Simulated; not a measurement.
System: O vacancy in LuBrO.

Structure:
```xyz
6
Lattice="3.7811 0.0000 0.0000 0.0000 3.7811 0.0000 0.0000 0.0000 9.4018" Properties=species:S:1:pos:R:3 pbc="T T T"
Lu    1.8905    0.0000    1.1132
Lu    0.0000    1.8905    8.2886
O     0.0000    0.0000    0.0000
O     1.8905    1.8905    0.0000
Br    1.8905    0.0000    6.6048
Br    0.0000    1.8905    2.7970
```

How it was computed, with an electronic-structure code: plane-wave DFT with PAW datasets, no spin-orbit coupling: charge states of a defect in a supercell, each relaxed, energies with the Fermi level at the host's valence band top, point-charge and alignment terms added, levels over that top; states with a carrier in a band of the host get no energy and no level, and a charge is named only where none of them lies lower; host gap over the whole zone. Level: PBE.

host atoms in supercell 24; wave cutoff 420 eV; k mesh 2×2×2; k shift (0.5, 0.5, 0.5) (mesh steps); xc grid 2; gaussian smearing 0.02 eV; start displacement 0.03 Å; electrons started on no chosen atoms; host gap 4.301 eV.

Describe the result: the formation energy of each charge state against the Fermi level.

The stable charge changes at 2.51 eV (+2/+1) and 2.98 eV (+1/0) above the valence band top. The lowest state is +2 at the valence band top, +2 at mid-gap and 0 at the conduction band bottom, 4.30 eV higher. With the Fermi level at mid-gap the formation energy is 5.1 eV against the elements' standard states.

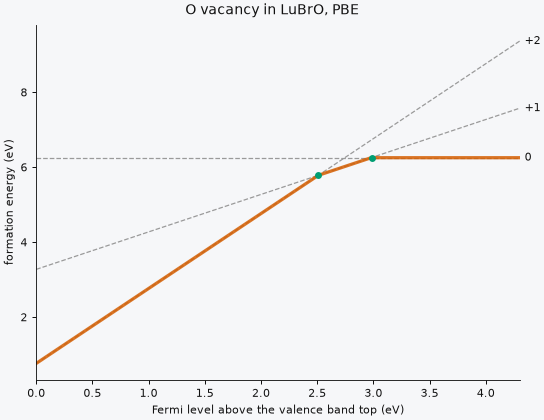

The thick line follows the lowest charge state; the axis spans the host's computed gap.

Limits of the calculation: net starting moment lost; potential alignment in doubt; random start near the defect, other minima possible; small supercell.

Wall time of the runs: PBE single point (24 atoms), 1.4 s; PBE relaxation (3 runs, 23 atoms), 50 to 87 s each. They ran on 8 threads of Intel Xeon 6975P-C (Granite Rapids). Launch command: `dft run input.yaml --threads 8 --pin off --max-ram 14336MiB --backend cpu --events-out ev --progress --plain --runs-dir out`. This isn't a like-for-like benchmark. The machines were shared, so the times are rough. The program was a development build.
